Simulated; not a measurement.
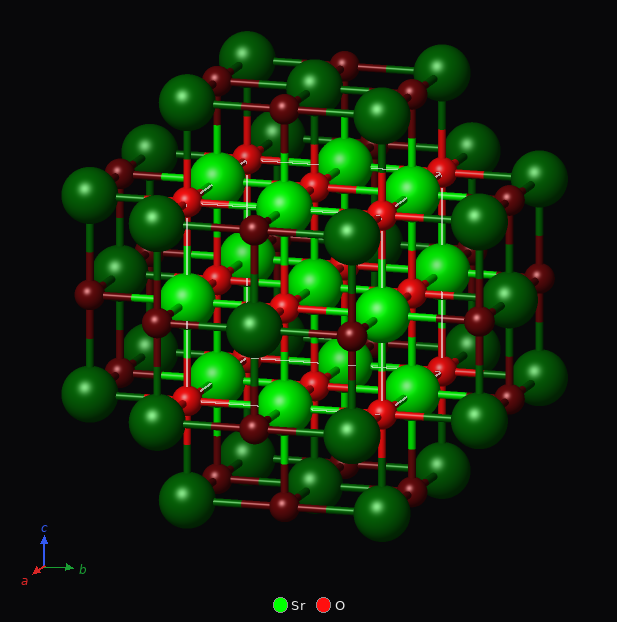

Crystal structure, ball-and-stick style, seen slightly off an axis. Thin lines show the conventional unit cell, with boundary atoms drawn in all their periodic places. Periodic images bonded to atoms of the box are shown as well, in fainter colours.

SrO, rock salt (NaCl type), space group Fm-3m (No. 225), a = 5.195 Å, b = 5.195 Å, c = 5.195 Å, α = 90.00°, β = 90.00°, γ = 90.00°. The structure comes from a structure type known for this compound. Earlier steps of the study, as a rule a relaxation of our own, may have changed the cell and positions, so they can lie some per cent off the listed ones. It went into a calculation with the program.

This one geometry was computed with an electronic-structure code (DFT, plane waves, PAW) at six levels of theory: PBE, LDA, HSE06, PBE with spin-orbit coupling, PBEsol and r2SCAN.

### Which level gives the highest pressure at this volume, and what does that say about its equilibrium volume?

Highest: PBE (0.0 GPa) and PBE with spin-orbit coupling (0.0 GPa), which points to the largest equilibrium volume. Lowest, with the smallest volume: LDA (-6.7 GPa). Levels within 0.5 GPa of each other can't be told apart.

### How does the band gap change with the level of theory?

LDA: a gap of 3.18 eV on the k-mesh; PBEsol: a gap of 3.22 eV on the k-mesh; PBE with spin-orbit coupling: a gap of 3.31 eV on the k-mesh; PBE: a gap of 3.33 eV on the k-mesh; r2SCAN: a gap of 3.81 eV on the k-mesh; HSE06: a gap of 4.80 eV on the k-mesh.

### Collect the results in a table.

| level | cutoff (eV) | k-mesh of the run's cell | gap (eV) | pressure (GPa) |
| --- | --- | --- | --- | --- |
| PBE | 420 | 12×12×12 | 3.33 | 0.0 |
| LDA | 420 | 12×12×12 | 3.18 | -6.7 |
| HSE06 | 420 | 6×6×6 | 4.80 | -2.1 |
| PBE with spin-orbit coupling | 420 | 12×12×12 | 3.31 | 0.0 |
| PBEsol | 420 | 12×12×12 | 3.22 | -3.6 |
| r2SCAN | 500 | 12×12×12 | 3.81 | -1.8 |

Gaps are taken on the k-mesh or band path of each run.

Wall times with 2 atoms in the input: LDA single point, 1.3 s; PBEsol single point, 1.4 s; r2SCAN single point, 3.2 s; PBE single point with spin-orbit coupling, 9 s; HSE06 single point, 9.9 s; PBE elastic-constant run, 12 s. They ran on 2 threads of Arm Neoverse V1. Launch command: `dft run input.yaml --threads 2 --pin off --max-ram 2662MiB --backend cpu --events-out ev --progress --plain --runs-dir out`. Each time covers all that its run computed. The hosts were shared with other jobs. The program was a development build.
